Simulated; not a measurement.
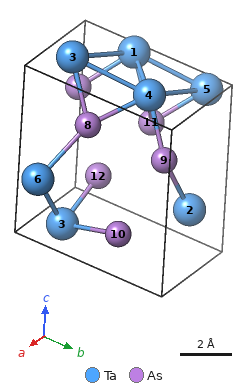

This is the input geometry for a relaxation of an amorphous cell of composition TaAs (coarse preliminary run). Style: ball-and-stick. Shown: the cell of the calculation, reduced to other axes, slightly off an axis. Lengths and directions refer to the drawn axes.

Case: atoms packed at random at 1.16 times the crystal's volume, relaxed further on a centred mesh.

Method: DFT PBE, scalar-relativistic, plane waves, PAW.

Input file:
```yaml
crystal:
  lattice:
    - [5.8013907965, -0.5287871278, -0.8654540827]
    - [-0.5717987512, 6.6818881178, -1.1850631268]
    - [-0.9604162567, -1.2292310607, 6.2077194605]
  atoms:
    - { symbol: Ta, position: [0.9157790366, 0.0247393063, 0.6315358585] }
    - { symbol: Ta, position: [0.6322511091, 0.6836636015, 0.09189084] }
    - { symbol: Ta, position: [0.4215905262, 0.0045194731, 0.8485952345] }
    - { symbol: Ta, position: [0.4862053237, 0.0568241165, 0.3481023451] }
    - { symbol: Ta, position: [0.9891570608, 0.085886813, 0.1630576833] }
    - { symbol: Ta, position: [0.117789864, 0.6809553609, 0.9133928623] }
    - { symbol: As, position: [0.8205939902, 0.3309694941, 0.9512473708] }
    - { symbol: As, position: [0.3049060206, 0.3133353722, 0.6744255968] }
    - { symbol: As, position: [0.394967502, 0.3612610423, 0.189730937] }
    - { symbol: As, position: [0.1141045771, 0.7924714177, 0.3570321118] }
    - { symbol: As, position: [0.8783576876, 0.374595572, 0.4739130213] }
    - { symbol: As, position: [0.6899692537, 0.7439742117, 0.7326472821] }
  symmetry: { detect: false }
basis:
  ecutwfc: 420
kpoints:
  mp_grid: { grid: [4, 4, 4] }
hamiltonian:
  xc: pbe
scf:
  occupations: { method: gaussian, width: 0.1 }
  lower_state_search: "off"
output:
  forces: true
  stress: true
  eigenvalues: true
relax:
  adjacent_minimum: "off"
  f_tol: 0.04
  max_steps: 25
  cell: { stress_tol: 0.3 }
```

Command:
```bash
dft run input.yaml --threads 2 --pin off --max-ram 5120MiB --backend cpu --events-out ev --progress --plain --runs-dir out
```

**Predict the outcome.**

After 3 accepted moves (5 points after the start) the energy has fallen by 48.5 meV per cell of the calculation. Largest force component: 0.26 eV/Å at the start, 0.029 eV/Å at the end. Pressure: 0.52 GPa at the start and −0.04 GPa at the end. The line search rejected the trial step at point 3 of the run, counted from 0. At 1 point the geometry stayed and the basis and grid were re-selected for the new cell (energy shift of 0.1 meV per cell of the calculation at most each time). As8 moves most relative to the cell: 0.047 Å along [−1 −3 −2]. By element the largest moves are As 0.047 Å, Ta 0.032 Å. Cell: a 5.889 → 5.885 Å (−0.1 %), b 6.401 → 6.298 Å (−1.6 %), c 6.810 → 6.891 Å (+1.2 %), α 110.2° → 109.9°, β 98.4° → 99.1°, γ 105.8° → 105.0°. Volume −0.1 %. Some distances before and after: Ta3–Ta4 3.456 → 3.391 Å, Ta2–Ta3 3.289 → 3.351 Å, Ta1–Ta5 3.179 → 3.119 Å, Ta5–As8 2.986 → 3.043 Å. Among the angles between lasting bonds that change: Ta2–As7–Ta5 132.8° → 136.3°, Ta1–As7–Ta5 74.5° → 72.2°, Ta1–As7–Ta3 83.0° → 80.9°. The run took 5.5 min on 2 threads of Arm Neoverse V1, with other jobs on the host, peak memory 1 GiB.

The structure at the end:

```xyz
12
Lattice="5.8014 -0.5625 -0.8153 -0.6083 6.7666 -1.1529 -0.9136 -1.2230 6.1103" Properties=species:S:1:pos:R:3 pbc="T T T"
Ta    4.7122   -1.1080    3.0682
Ta    3.1727    4.1325   -0.7551
Ta    1.6746   -1.2245    4.8120
Ta    2.4799   -0.3264    1.6429
Ta    5.5415   -0.1875    0.0613
Ta   -0.5800    3.4000    4.7035
As    3.6894    0.6350    4.7979
As    0.9681    1.1481    3.5511
As    1.8920    1.9986    0.4517
As   -0.1394    4.8668    1.1969
As    4.4297    1.4416    1.7506
As    2.8759    3.7543    3.0249
```

The end point in the same view:

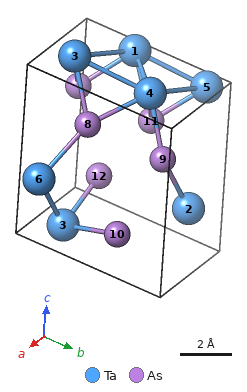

Limits of the set-up: the periodic images lie only 5.9 Å apart, so the values are limited by the cell's size.
